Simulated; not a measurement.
**Single-point calculation, with input and output: Al64P64 (part 2 of 2)**

Continued. System: Al64P64 (128 atoms in the cell). Method: DFT, HSE06, PAW, plane waves; cutoff 420 eV, 1×1×1 k-mesh, Fermi–Dirac smearing of 0.01 eV. The structure was built on a prototype by a generator.

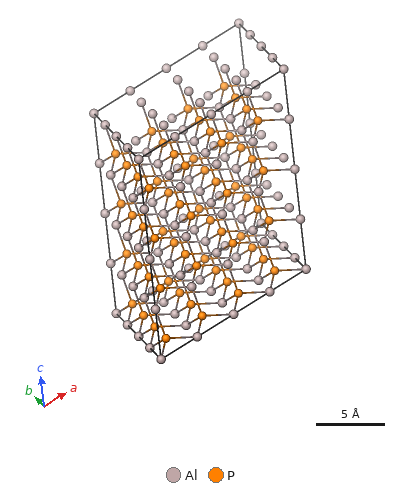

**Figure 1.** The structure (ball-and-stick view of the cell of the calculation, seen slightly off an axis).

Output, continued:
```
--- Per-component energies (eV) ---
  E_band       = -175.043590
  E_kinetic    = 6017.068097
  E_local      = -5261.777304  (includes V_loc(G=0)·N_el)
  E_nonlocal   = 2803.240857
  E_hartree    = 1617.126970
  E_xc         = -5313.314446
  E_vxc        = -4710.276405  (∫ρ·V_xc dr)
  E_exx        = -759.829024  (= α·E_x^exact, valence–valence)
  E_paw        = -66842.485447  (= ΣΔE_a)
  E_vpaw       = -737.898448  (= ΣTr[D̂ρ^β])
  E_aug_tail   = 0.000067  (compensation charges beyond the density's cutoff)
  E_ewald      = -15158.294796
  E_core_change = -7.712009  (= ΣΔE_core)
  E_smearing   = -0.000000  (= −TS)
  E_closure    = -0.000030  (closes the sum)
  Σ components = -82905.977065   (vs F -82905.977065, Δ=0.00e0)
--- Forces (eV/Å), atoms counted from 1 ---
  atom   1  Al    -0.00638431    -0.00638213    -0.00640922
  atom   2  Al    -0.00637986    -0.00637209    -0.00637837
  atom   3  Al    -0.00636686    -0.00637837    -0.00638123
  atom   4  Al    -0.00638446    -0.00638713    -0.00638431
  atom   5  Al    -0.00638082    -0.00638491    -0.00636554
  atom   6  Al    -0.00637965    -0.00638440    -0.00640521
  atom   7  Al    -0.00639361    -0.00639507    -0.00636962
  atom   8  Al    -0.00638133    -0.00639267    -0.00639773
  atom   9  Al    -0.00640278    -0.00639504    -0.00637313
  atom  10  Al    -0.00639805    -0.00638630    -0.00639452
  atom  11  Al    -0.00638876    -0.00638780    -0.00637297
  atom  12  Al    -0.00639782    -0.00638915    -0.00638670
  atom  13  Al    -0.00638922    -0.00638648    -0.00637302
  atom  14  Al    -0.00638078    -0.00638311    -0.00639616
  atom  15  Al    -0.00637884    -0.00637712    -0.00639447
  atom  16  Al    -0.00637953    -0.00638384    -0.00638619
  atom  17  Al    -0.00639887    -0.00638996    -0.00639886
  atom  18  Al    -0.00638180    -0.00637035    -0.00637588
  atom  19  Al    -0.00639399    -0.00639032    -0.00636950
  atom  20  Al    -0.00638654    -0.00638923    -0.00640607
  atom  21  Al    -0.00638274    -0.00638051    -0.00637086
  atom  22  Al    -0.00638095    -0.00637475    -0.00640632
  atom  23  Al    -0.00637143    -0.00638416    -0.00639711
  atom  24  Al    -0.00638982    -0.00640025    -0.00636467
  atom  25  Al    -0.00638197    -0.00639128    -0.00640001
  atom  26  Al    -0.00636932    -0.00638017    -0.00638024
  atom  27  Al    -0.00637873    -0.00638004    -0.00637951
  atom  28  Al    -0.00637479    -0.00639381    -0.00638622
  atom  29  Al    -0.00639036    -0.00638853    -0.00638278
  atom  30  Al    -0.00639940    -0.00638601    -0.00638225
  atom  31  Al    -0.00638810    -0.00637781    -0.00639601
  atom  32  Al    -0.00640169    -0.00639421    -0.00637241
  atom  33  Al    -0.00638640    -0.00638896    -0.00637900
  atom  34  Al    -0.00639240    -0.00638075    -0.00635832
  atom  35  Al    -0.00638053    -0.00637805    -0.00640716
  atom  36  Al    -0.00639814    -0.00639037    -0.00640362
  atom  37  Al    -0.00636883    -0.00637576    -0.00640664
  atom  38  Al    -0.00638310    -0.00639285    -0.00635788
  atom  39  Al    -0.00639089    -0.00638931    -0.00640167
  atom  40  Al    -0.00637593    -0.00637678    -0.00637880
  atom  41  Al    -0.00638055    -0.00638527    -0.00637610
  atom  42  Al    -0.00638217    -0.00639853    -0.00639161
  atom  43  Al    -0.00637408    -0.00638628    -0.00636812
  atom  44  Al    -0.00636980    -0.00637887    -0.00640230
  atom  45  Al    -0.00640222    -0.00639558    -0.00639823
  atom  46  Al    -0.00639072    -0.00637748    -0.00639822
  atom  47  Al    -0.00639829    -0.00638921    -0.00636156
  atom  48  Al    -0.00638890    -0.00638437    -0.00637898
  atom  49  Al    -0.00638531    -0.00637451    -0.00637894
  atom  50  Al    -0.00638079    -0.00638057    -0.00640713
  atom  51  Al    -0.00637584    -0.00638126    -0.00636246
  atom  52  Al    -0.00637449    -0.00636741    -0.00640511
  atom  53  Al    -0.00638830    -0.00639151    -0.00635703
  atom  54  Al    -0.00638155    -0.00639880    -0.00640121
  atom  55  Al    -0.00637462    -0.00638644    -0.00637744
  atom  56  Al    -0.00639128    -0.00639700    -0.00639882
  atom  57  Al    -0.00639456    -0.00638975    -0.00640231
  atom  58  Al    -0.00638675    -0.00639169    -0.00637677
  atom  59  Al    -0.00640321    -0.00639073    -0.00639408
  atom  60  Al    -0.00639121    -0.00638607    -0.00636460
  atom  61  Al    -0.00638200    -0.00638127    -0.00639772
  atom  62  Al    -0.00639302    -0.00638937    -0.00636643
  atom  63  Al    -0.00637313    -0.00638334    -0.00640555
  atom  64  Al    -0.00638454    -0.00637878    -0.00637947
  atom  65  P      0.00635389     0.00638018     0.00636781
  atom  66  P      0.00636320     0.00638341     0.00636404
  atom  67  P      0.00640252     0.00639846     0.00636860
  atom  68  P      0.00639489     0.00637068     0.00640401
  atom  69  P      0.00637390     0.00634130     0.00636038
  atom  70  P      0.00639051     0.00636379     0.00637542
  atom  71  P      0.00638802     0.00636614     0.00637583
  atom  72  P      0.00643617     0.00640785     0.00641782
  atom  73  P      0.00635616     0.00637529     0.00635959
  atom  74  P      0.00639087     0.00639719     0.00643731
  atom  75  P      0.00638832     0.00640897     0.00639675
  atom  76  P      0.00635504     0.00637753     0.00638626
  atom  77  P      0.00635153     0.00635391     0.00637655
  atom  78  P      0.00635698     0.00636962     0.00636530
  atom  79  P      0.00638421     0.00637725     0.00637066
  atom  80  P      0.00643176     0.00641037     0.00639075
  atom  81  P      0.00639560     0.00640950     0.00641917
  atom  82  P      0.00640158     0.00640666     0.00637740
  atom  83  P      0.00635648     0.00634918     0.00635238
  atom  84  P      0.00636628     0.00636356     0.00639592
  atom  85  P      0.00634286     0.00636117     0.00636167
  atom  86  P      0.00637751     0.00637942     0.00638807
  atom  87  P      0.00637780     0.00635671     0.00635269
  atom  88  P      0.00637803     0.00636506     0.00638422
  atom  89  P      0.00640126     0.00640322     0.00640048
  atom  90  P      0.00638536     0.00637304     0.00638455
  atom  91  P      0.00642190     0.00641957     0.00638407
  atom  92  P      0.00637885     0.00637370     0.00640326
  atom  93  P      0.00641478     0.00640738     0.00637152
  atom  94  P      0.00637770     0.00637232     0.00641480
  atom  95  P      0.00636515     0.00636912     0.00635466
  atom  96  P      0.00636839     0.00636164     0.00637396
  atom  97  P      0.00641213     0.00640442     0.00644043
  atom  98  P      0.00636897     0.00638460     0.00643331
  atom  99  P      0.00636882     0.00633537     0.00631781
  atom 100  P      0.00634714     0.00637661     0.00632733
  atom 101  P      0.00637430     0.00635679     0.00632845
  atom 102  P      0.00635839     0.00634491     0.00639837
  atom 103  P      0.00636177     0.00638939     0.00633415
  atom 104  P      0.00641771     0.00639628     0.00644414
  atom 105  P      0.00638719     0.00638876     0.00640403
  atom 106  P      0.00641139     0.00637868     0.00636818
  atom 107  P      0.00637075     0.00639173     0.00642168
  atom 108  P      0.00639138     0.00639423     0.00633735
  atom 109  P      0.00640069     0.00639877     0.00637598
  atom 110  P      0.00637819     0.00640588     0.00634357
  atom 111  P      0.00635755     0.00635547     0.00640032
  atom 112  P      0.00638098     0.00638834     0.00639918
  atom 113  P      0.00638137     0.00642951     0.00644506
  atom 114  P      0.00633886     0.00637393     0.00631648
  atom 115  P      0.00639561     0.00639162     0.00643912
  atom 116  P      0.00636199     0.00637479     0.00631855
  atom 117  P      0.00636066     0.00634694     0.00640277
  atom 118  P      0.00640996     0.00636268     0.00632893
  atom 119  P      0.00641436     0.00639556     0.00644292
  atom 120  P      0.00641383     0.00640324     0.00636818
  atom 121  P      0.00635840     0.00635363     0.00634025
  atom 122  P      0.00637302     0.00636107     0.00640636
  atom 123  P      0.00636323     0.00641379     0.00637439
  atom 124  P      0.00636979     0.00637006     0.00642628
  atom 125  P      0.00638497     0.00638618     0.00633997
  atom 126  P      0.00633452     0.00636729     0.00639246
  atom 127  P      0.00642226     0.00637776     0.00633852
  atom 128  P      0.00640233     0.00638926     0.00639872
  max |Σ_I F_I| component: 3.33e-4 eV/Å
--- Band table (eV) ---
  k-point 0: bands = ["-8.1346", "-7.7680", "-7.5298", "-7.5298", "-7.5298", "-7.4036", "-7.4036", "-7.4036", "-7.3057", "-7.3057", ... 174 levels left out ..., "2.6213", "2.6213", "2.6213", "2.6213", "2.6213", "2.6213", "2.7955", "2.7955", "2.7955", "2.8718", "2.8718", "2.8718", "2.9083", "2.9083", "2.9083", "2.9083", "2.9083", "2.9083", "2.9427", "2.9427", "2.9427", "2.9483", "2.9483", "2.9483", "3.1267", "3.1267", "3.1267", "3.3515", "3.3515",
      "3.3515", "3.3622", "3.3622", "3.3622", "3.3724", "3.3724", "3.3724", "3.4324", "3.4324", "3.4324", "3.4688", "3.4688", "3.4688", "3.4688", "3.4688", "3.4688", "3.5822", "3.5822", "3.5822", "3.6064", "3.6064", "3.6064", "3.7075", "3.7075", "3.8573", "3.8573", "3.8573", "3.8605", "3.8605", "3.8605", "3.8903", "3.8903", "4.0483", "4.0483", "4.0483", "4.1077", "4.1077", "4.1077", "4.1344", "4.2080",
      "4.2080", "4.4740", "4.4741", "6.9768", "6.9768", "6.9768", "7.6845", "7.6845", "7.6845", "7.9805", "7.9805", "7.9805", "8.0577", "8.0577", "8.0577", "8.0720", "8.0720", "8.0720", "8.1968", "8.1968", "8.1968", "8.1968", "8.1968", "8.1968", "8.2248", "8.2432", "8.2432", "8.2432", "8.4489", "8.4489", "8.4489", "8.5052", "8.5531", "8.5531", "8.5531", "8.5532", "8.5532", "8.5532", "8.5607", "8.5607",
      "8.5607", "8.6226", "8.6226", "8.6226", "8.7931", "8.7931", "8.7931", "8.9077", "8.9077", "8.9077", "8.9863", "8.9868", "9.0314", "9.0314", "9.0314", "9.2324", "9.2324", "9.2324", "9.3646", "9.3646", "9.3646", "9.3646", "9.3646", "9.3646", "9.3865", "9.3865", "9.3865", "9.3865", "9.3865", "9.3865", "9.5019", "9.5019", "9.5019", "9.6336", "9.6336", "9.6336", "9.9534", "9.9534", "9.9534", "9.9641",
      "9.9641", "9.9641", "10.0841", "10.1121", "10.1121", "10.1365", "10.1365", "10.1365", "10.3162", "10.3162", "10.3532", "10.3532", "10.3532", "10.4528", "10.4528", "10.4528", "10.5530", "10.5530", "10.5704", "10.5704", "10.5894", "10.5894", "10.5894", "10.6458", "10.6458", "10.6458", "10.6458", "10.6458", "10.6458", "10.6927", "10.6927", "10.6927", "10.6974", "10.6974", "10.6974", "10.6974", "10.6974", "10.6974", "10.7398", "10.7398",
      "10.7398", "10.7398", "10.7398", "10.7398", "10.7965", "10.7965", "10.7965", "10.8742", "10.8742", "10.8742", "10.9254"]
--- Löwdin populations: 128 sites ---
  site symbol       q [e]
     0     Al      2.5671
     1     Al      2.5671
     2     Al      2.5671
     3     Al      2.5671
     4     Al      2.5671
     5     Al      2.5671
     6     Al      2.5671
     7     Al      2.5671
     8     Al      2.5671
     9     Al      2.5671
    10     Al      2.5671
    11     Al      2.5671
    12     Al      2.5671
    13     Al      2.5671
    14     Al      2.5671
    15     Al      2.5671
    16     Al      2.5671
    17     Al      2.5671
    18     Al      2.5671
    19     Al      2.5671
    20     Al      2.5671
    21     Al      2.5671
    22     Al      2.5671
    23     Al      2.5671
    24     Al      2.5671
    25     Al      2.5671
    26     Al      2.5671
    27     Al      2.5671
    28     Al      2.5671
    29     Al      2.5671
    30     Al      2.5671
    31     Al      2.5671
    32     Al      2.5671
    33     Al      2.5671
    34     Al      2.5671
    35     Al      2.5671
    36     Al      2.5671
    37     Al      2.5671
    38     Al      2.5671
    39     Al      2.5671
    40     Al      2.5671
    41     Al      2.5671
    42     Al      2.5671
    43     Al      2.5671
    44     Al      2.5671
    45     Al      2.5671
    46     Al      2.5671
    47     Al      2.5671
    48     Al      2.5671
    49     Al      2.5671
    50     Al      2.5671
    51     Al      2.5671
    52     Al      2.5671
    53     Al      2.5671
    54     Al      2.5671
    55     Al      2.5671
    56     Al      2.5671
    57     Al      2.5671
    58     Al      2.5671
    59     Al      2.5671
    60     Al      2.5671
    61     Al      2.5671
    62     Al      2.5671
    63     Al      2.5671
    64      P      5.3703
    65      P      5.3703
    66      P      5.3703
    67      P      5.3703
    68      P      5.3703
    69      P      5.3703
    70      P      5.3703
    71      P      5.3703
    72      P      5.3703
    73      P      5.3703
    74      P      5.3703
    75      P      5.3703
    76      P      5.3703
    77      P      5.3703
    78      P      5.3703
    79      P      5.3703
    80      P      5.3703
    81      P      5.3703
    82      P      5.3703
    83      P      5.3703
    84      P      5.3703
    85      P      5.3703
    86      P      5.3703
    87      P      5.3703
    88      P      5.3703
    89      P      5.3703
    90      P      5.3703
    91      P      5.3703
    92      P      5.3703
    93      P      5.3703
    94      P      5.3703
    95      P      5.3703
    96      P      5.3703
    97      P      5.3703
    98      P      5.3703
    99      P      5.3703
   100      P      5.3703
   101      P      5.3703
   102      P      5.3703
   103      P      5.3703
   104      P      5.3703
   105      P      5.3703
   106      P      5.3703
   107      P      5.3703
   108      P      5.3703
   109      P      5.3703
   110      P      5.3703
   111      P      5.3703
   112      P      5.3703
   113      P      5.3703
   114      P      5.3703
   115      P      5.3703
   116      P      5.3703
   117      P      5.3703
   118      P      5.3703
   119      P      5.3703
   120      P      5.3703
   121      P      5.3703
   122      P      5.3703
   123      P      5.3703
   124      P      5.3703
   125      P      5.3703
   126      P      5.3703
   127      P      5.3703
  spilling = 0.007822 (of n_electrons = 512.000000)
```

Key numbers:

| quantity | value |
| --- | --- |
| outcome | converged |
| space group (tolerance 0.01 Å) | F-43m (216) |
| electrons treated | 512 |
| free energy | −82905.9771 eV |
| Fermi energy | 5.723 eV |
| largest force (length of the vector) | 0.011 eV/Å |
| hardware | 1 × NVIDIA GB300, 8 threads of Arm Neoverse-V2, shared host |
| wall time | 97 s (CPU time 7.6 min) |
| peak memory | 7.5 GiB |

Notes:

The k-point mesh may be coarse for a cell of this size, so the results may not be converged.
